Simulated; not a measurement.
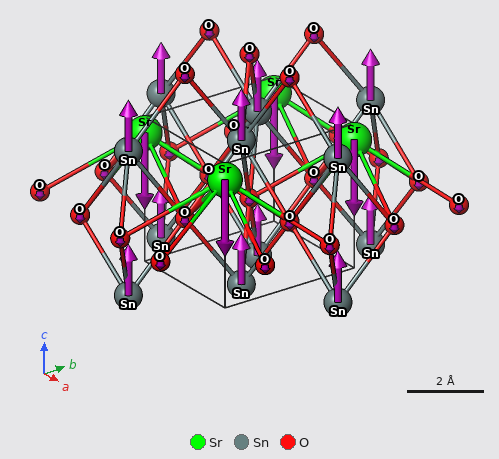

This is a relaxation of solid SrSn$_{2}$O$_{3}$ (a generated structure, set up in P6mm) (coarse preliminary run). The starting structure is drawn; purple arrows show the displacements (the part carried along by the change of the cell is left out), at their true length.

A ball-and-stick model of the cell of the calculation, seen slightly off an axis.

Theory: DFT PBE, scalar-relativistic, plane waves, PAW. Settings: plane-wave cutoff 420 eV; k-point mesh 6 × 6 × 4; occupations gaussian; smearing width 0.1 eV; no spin polarisation; cell and atoms relaxed; force threshold 0.04 eV/Å; at most 70 steps.

Question: Describe the change and its energy.

Answer: The atom that moves furthest relative to the cell is the Sr atom (2.11 Å along −c). Largest moves by element: Sr 2.11 Å, Sn 1.41 Å, O 0.24 Å. The volume changes by +55.8 %, with a = b 5.579 → 5.722 Å (+2.6 %), c 3.919 → 5.806 Å (+48.1 %). Some distances before and after: O–Sn 2.547 → 4.859 Å, Sn–Sr 3.234 → 5.148 Å, O–Sn 2.526 → 2.063 Å, O–Sr 3.258 → 2.928 Å. Bond angles that change, for instance: Sn–O–Sn 79.2° → 106.4°, O–Sn–O 67.1° → 87.8°. The space group stays P6mm (No. 183). After 23 accepted moves (29 points after the start) the energy has fallen by 905 meV per atom. Largest force component: 0.84 eV/Å at the start, 0.017 eV/Å at the end. Pressure: −3.18 GPa at the start and 0.10 GPa at the end. The line search rejected the trial steps at points 13, 24 of the run, counted from 0. The SCF was repeated 4 times at an unchanged geometry on a basis and grid sized afresh for the cell, which shifted the energy by 38.8 meV per atom at most. Cost: 9.4 min on 1 thread of AMD EPYC (Zen 3), with other jobs on the host, peak memory 0.44 GiB.
